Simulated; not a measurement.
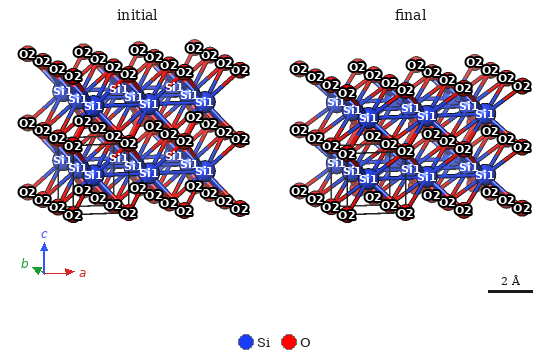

The structure of solid SiO (a generated structure, set up in P4/mmm) (coarse preliminary run) before (left) and after (right) a relaxation, at one scale.

Style: ball-and-stick. Shown: the cell of the calculation, repeated 3 × 3 × 2 with one cell outlined, slightly off an axis.

Computed with an electronic-structure code, DFT PBE, scalar-relativistic, plane waves, PAW. (plane-wave cutoff 420 eV; k-point mesh 6 × 6 × 6; occupations gaussian; smearing width 0.1 eV; no spin polarisation; cell and atoms relaxed; force threshold 0.04 eV/Å; at most 70 steps)

Describe what moved and what it gained.

Answer. The atoms keep their places relative to the cell (all moves are under 0.005 Å). The drawn cell changes as follows: a = b 2.668 → 2.799 Å (+4.9 %), c 3.229 → 2.850 Å (−11.7 %); the volume changes by −2.8 %. Some distances before and after: Si1–Si1 3.229 → 2.850 Å, Si1–Si1 (another image) 2.668 → 2.799 Å, Si1–O2 2.483 → 2.439 Å. The space group, which depends on the tolerance, stays P4/mmm (No. 123). The energy falls by 85.0 meV per atom in 6 accepted moves (8 points after the start). All forces vanish by symmetry, so only the cell relaxes. Pressure: −7.52 GPa at the start and −0.02 GPa at the end. The SCF was repeated twice at an unchanged geometry on a basis and grid sized afresh for the cell, which shifted the energy by 1.8 meV per atom at most. The run took 11 s on 1 thread of Intel(R) Xeon(R) Platinum 8259CL CPU @ 2.50GHz (Skylake/Cascade Lake), with other jobs on the host, peak memory 0.33 GiB.

Limits of the set-up: the k-point mesh may be coarse for a cell with partly filled bands.
